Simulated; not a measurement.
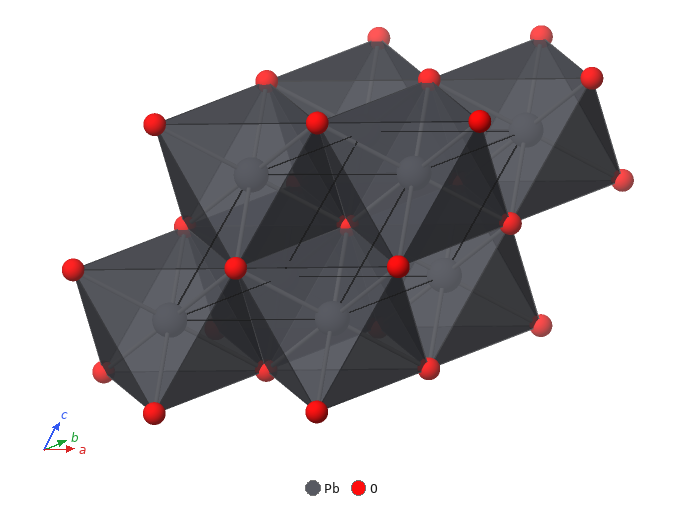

Figure: polyhedral view from a general direction. Thin lines show the simulation cell, with boundary atoms drawn in all their periodic places. Some atoms of the next cells are drawn as well.

Input deck:
```yaml
crystal:
  lattice:
    - [0.004170428, 2.6065174968, 2.6065174968]
    - [2.6065174968, 0.004170428, 2.6065174968]
    - [2.6106879248, 2.6106879248, 0.0]
  atoms:
    - { symbol: Pb, position: [0.0, 0.0, 0.0] }
    - { symbol: O, position: [0.5, 0.5, 0.5] }
kpoints:
  mp_grid: { grid: [6, 6, 6] }
  band_path:
    path:
      - [0.0, 0.0, 0.0]
      - [0.5, 0.0, 0.5]
      - [0.625, 0.25, 0.625]
      - [0.375, 0.375, 0.75]
      - [0.5, 0.5, 0.5]
      - [0.5, 0.25, 0.75]
      - [0.5, 0.45, 0.55]
    npoints: 1
hamiltonian:
  xc: hse06
scf:
  occupations: { method: fixed }
  n_extra_bands: 4
output:
  forces: true
  stress: true
  eigenvalues: true
```
Run as:
```sh
dft run input.yaml --threads 4 --pin off --max-ram 3686MiB --backend cpu --events-out ev --progress --plain --runs-dir out
```

Computational set-up: DFT, HSE06, plane waves, PAW, 420 eV cutoff, a 6×6×6 grid in reciprocal space, no spin polarisation.

> What is the band gap, if any?

A semiconductor at this level, with a gap of 0.08 eV, indirect, though the smallest direct gap is only 3 meV larger.

> Which way would the volume go on relaxing?

The computed pressure is -0.4 GPa (stretched: it would shrink).

The cell started as a structure type filled with these elements by a generator (whether the compound takes this form wasn't checked). The cell was then strained or its atoms displaced on purpose. It was run through an electronic-structure code as a DFT input.

Time and hardware: the HSE06 single point behind this (2 atoms in its input) took 81 s of wall time on 4 threads (processor not recorded). The program was a development build.
